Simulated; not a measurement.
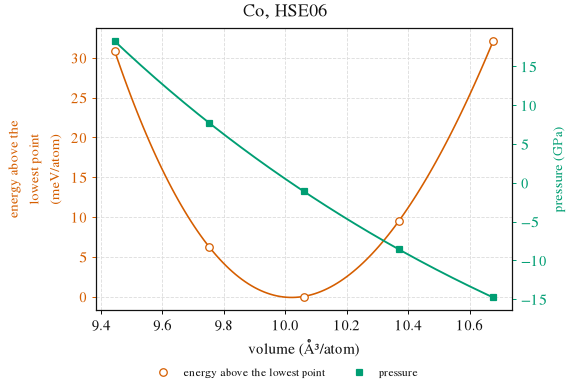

How it was computed, with a development build: equation of state of a cubic crystal from periodic Kohn-Sham density functional theory without spin, third-order Birch-Murnaghan fit to the free energies; pressure corrected for the finite basis. Level: HSE06.

```csv
setting,value
structure type,fcc
atoms in cell,1
space group number,225
lattice centring,face-centred primitive
k mesh,6×6×6
occupation method,Fermi–Dirac
occupation width,0.1 eV
wave cutoff,420 eV
datasets,soft-1 PAW
density tolerance,1e-10 eV
bands,13
density cutoff ratio,4
search for lower states,default
exchange singularity,Wigner-Seitz
```

Energy above the lowest point and pressure against volume for Co, space group Fm-3m (No. 225) (one of a set of cubic test structures, which need not be the stable phase).

A third-order Birch–Murnaghan fit gives V0 = 10.02 Å³/atom, B0 = 269 GPa and B′ = 4.4. The energy above the lowest point is 30.8 meV/atom at volume 9.44 Å³/atom and 32.1 meV/atom at 10.68 Å³/atom; the lowest computed point is at volume 10.06 Å³/atom (0.0 meV/atom). The pressure falls from 18.3 GPa at volume 9.44 Å³/atom to −14.8 GPa at 10.68 Å³/atom, and changes sign near 10.02 Å³/atom.

Keep in mind: coarse k-mesh, values are not converged in k; cubic model structure, not the ambient form; known magnet treated without spin, far from its ground state.

One of the inputs:
```
crystal:
  lattice:
    - [0.0, 1.713422469954, 1.713422469954]
    - [1.713422469954, 0.0, 1.713422469954]
    - [1.713422469954, 1.713422469954, 0.0]
  atoms:
    - { symbol: Co, position: [0.0, 0.0, 0.0] }
kpoints:
  mp_grid: { grid: [6, 6, 6] }
hamiltonian:
  xc: hse06
  pseudopotentials: { kind: paw }
scf:
  occupations: { method: fermi_dirac, width: 0.1 }
  convergence: { dr2_threshold: "1e-10 eV" }
  exx: { energy_threshold: "1e-8 eV" }
output:
  forces: true
  stress: true
  eigenvalues: true
```

Command:
```bash
dft run input.yaml --threads 2
```
